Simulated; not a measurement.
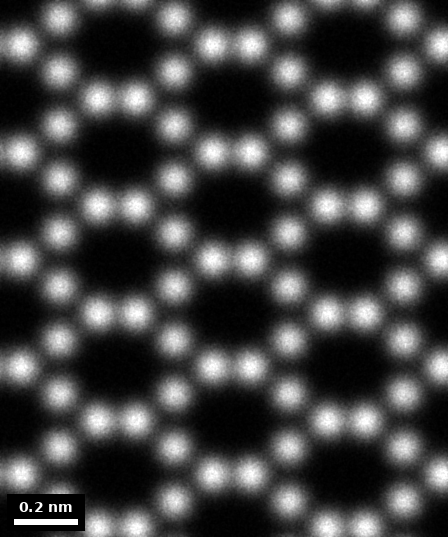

Dark-field STEM-like image of a crystal. Simulated incoherent Z contrast: every atom adds Z^1.7 spread by a probe of 0.86 Å full width; channelling and multiple scattering are left out. Shot noise was added.

> What two-dimensional lattice does the image show, and how large is its cell?

The pattern repeats on a centred rectangular net of 3.4 × 7.2 Å.

> What is the plane group of the image?

c2mm: perpendicular mirror lines on a centred net, with further twofold points between them.

The crystal is BiPt (P6_3/mmc, No. 194) seen along [101]. Structure: the geometry relaxed (final pressure about 9.7 GPa) with DFT, PAW plane waves, pbe; the starting structure was generated, so it need not be a known form of this composition.

The run behind this (4 atoms in its input) took 25 s of wall time on 2 threads (processor not recorded). The program was a development build.
